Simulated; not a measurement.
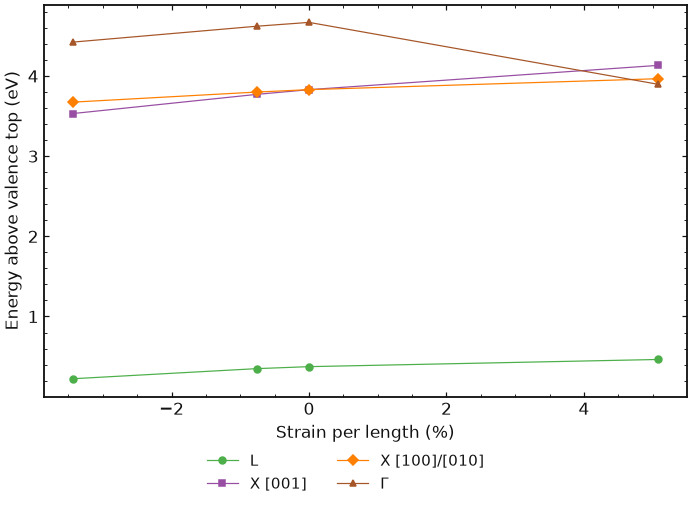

Lowest conduction level at each named k point, counted from the valence-band top at L.

System: rocksalt PbSe, space group Fm-3m, 2 atoms in the primitive cell, relaxed with r2SCAN; unstrained, cubic a = 6.177 Å. The cell is strained along z with the other two lengths held; symmetry fixes the atoms. Points keep the names of the unstrained cell; those that the strain makes unlike carry their directions on the cubic axes x, y, z. PBE, built-in PAW set, no spin polarisation, no spin-orbit coupling, 8×8×8 k mesh, 420 eV cutoff, Fermi-Dirac smearing of 0.02 eV.

> How does the strain split the X points of the conduction band?

Unstrained, the X points are equivalent. At +5.07 % the lowest conduction level is 3.97 eV at X [100]/[010] and 4.13 eV at X [001] above the valence top, a splitting of 0.17 eV, or 33 meV for each 1 % of strain on average.

> Which of these conduction levels is lowest, and does that change?

The lowest is the one at L, over the whole range, so among these points the gap stays direct.

The values:
```csv
strain,L (eV),X [001] (eV),X [100]/[010] (eV),Γ (eV)
−3.43 %,0.22,3.53,3.67,4.42
−0.76 %,0.35,3.77,3.80,4.62
0 %,0.37,3.83,3.83,4.67
+5.07 %,0.46,4.13,3.97,3.90
```

Spin-orbit coupling is left out, which matters for Pb and Se and can close so small a gap.

Run times: 4 timed runs behind this (PBE single point; inputs of 2 atoms) needed 0.97 to 4.4 s of wall time each, on 2 to 4 threads (processor not recorded). Launch command of the longest: `dft run input.yaml --threads 2 --pin off --max-ram 2211MiB --backend cpu --events-out ev --progress --plain --runs-dir out`. The program was a development build.
